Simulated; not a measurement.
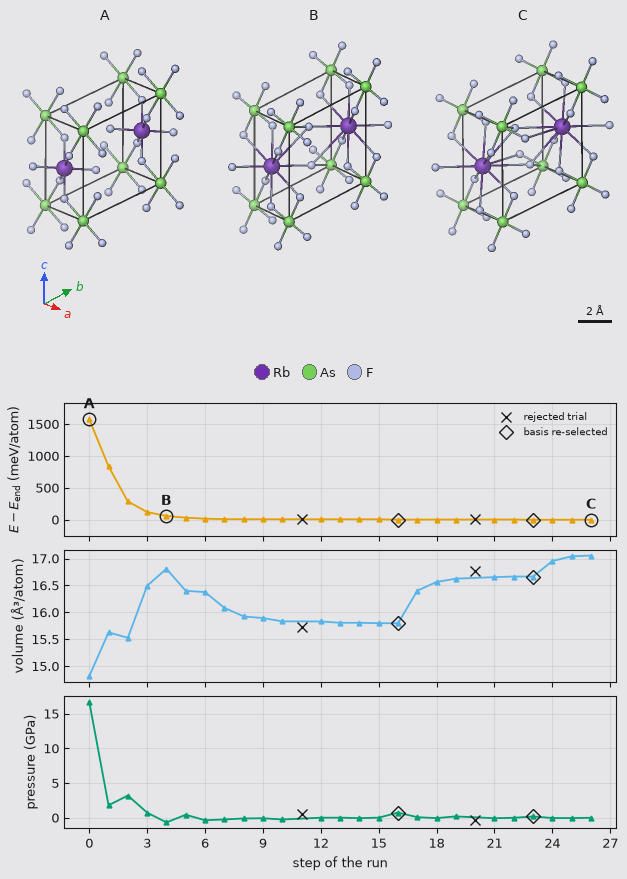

Frames of a relaxation of crystalline RbAsF6 (built on the TiCuF6-2 type type), marked on the history of the run. A ball-and-stick model of the cell of the calculation, seen slightly off an axis.

All numbers below come from an electronic-structure code, DFT, PBEsol, plane waves, PAW. (plane-wave cutoff 420 eV; k-point mesh 6 × 6 × 4; occupations fermi dirac; smearing width 0.03 eV; no spin polarisation; cell and atoms relaxed; force threshold 0.01 eV/Å; at most 120 steps)

**What happens along the run?**

The run was cut off at its time limit before the relaxation converged, so the last structure is only a point on the way. Over 22 accepted moves (26 points after the start) the energy falls by 1575 meV per atom. The largest force component goes from 4.5 to 0.0031 eV/Å. The pressure goes from 16.73 to 0.00 GPa. The line search rejected the trial steps at points 11, 20 of the run, counted from 0. At 2 points the geometry stayed and the basis and grid were re-selected for the new cell (energy shift of 6.3 meV per atom at most each time). The largest moves relative to the cell, 0.94 Å, are those of F atoms. Rb and As stay in place. The drawn cell changes as follows: a 5.257 → 5.528 Å (+5.1 %), b 5.361 → 5.525 Å (+3.0 %), c 5.602 → 5.959 Å (+6.4 %), β 89.8° → 90.1°; the volume changes by +15.1 %. Near-neighbour distances that change, for instance: F–Rb 1.952 → 2.919 Å, F–Rb 2.010 → 2.956 Å, F–Rb 2.011 → 2.915 Å, As–F 2.313 → 1.753 Å. New near contacts form: As–F (2.31 → 1.75 Å). Bond angles that change, for instance: Rb–F–As 144.0° → 116.8°, Rb–F–As 142.7° → 119.2°, F–Rb–F 90.1° → 98.1°. The space group stays P-1 (No. 2). The run took 5.7 min on 4 threads of Intel(R) Xeon(R) Processor @ 2.50GHz (Skylake/Cascade Lake) (shared host), peak memory 0.71 GiB. Energy changes below include the shifts from bases selected anew. From step 0 to 4: F atoms move most (0.73 Å), volume +13.5 %, energy −1517 meV per atom. From step 4 to 26: F atoms move most (0.55 Å), volume +1.5 %, energy −58.6 meV per atom.

Limits of the set-up: without a dispersion correction the spacing of layers or molecules that only dispersion holds together is unreliable.
